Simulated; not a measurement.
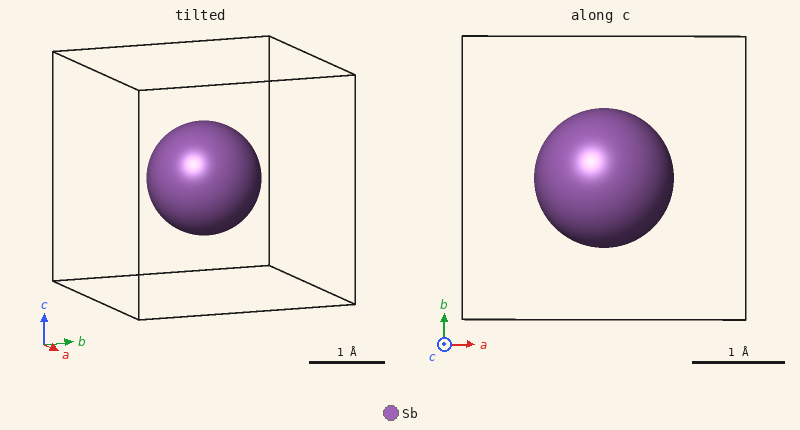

The crystal in a spheres-only representation, seen slightly off an axis and along the c axis. The wireframe shows the unit cell.

Sb, a = 3.109 Å, b = 3.109 Å, c = 3.110 Å, α = 90.00°, β = 90.00°, γ = 90.11°. Strictly the space group is Cmmm (No. 65, within 0.01 Å). It is a distorted form of a primitive cubic structure, space group Pm-3m (No. 221) within 0.25 Å: simple cubic (α-Po type). Origin of the cell: a structure type filled with this element by a generator (whether the element takes this form wasn't checked). Earlier steps of the study may have refined or changed the cell and positions. An electronic-structure calculation with the program was run on it.

This one geometry was computed with an electronic-structure code (DFT, plane waves, PAW) at three levels of theory: PBE with spin-orbit coupling, r2SCAN and PBE.

> How does the band gap change with the level of theory?

All levels give a metal.

> Collect the results in a table.

| level | cutoff (eV) | k-mesh of the run's cell | gap (eV) | pressure (GPa) |
| --- | --- | --- | --- | --- |
| PBE with spin-orbit coupling | 420 | 18×18×18 | metal | 0.1 |
| r2SCAN | 500 | 18×18×18 | metal | -1.2 |
| PBE | 420 | 18×18×18 | metal | 0.0 |

Gaps are taken on the k-mesh, the band path or extra points of each run.

Wall-clock times: PBE single point, 42 s; r2SCAN single point, 80 s; PBE single point with spin-orbit coupling, 2.4 min. They ran on one thread of Arm Neoverse V2. Launch command: `dft run input.yaml --threads 1 --pin off --max-ram 2560MiB --backend cpu --events-out ev --progress --plain --runs-dir out`. This isn't a like-for-like benchmark. The hosts were shared, and the program was a development build.
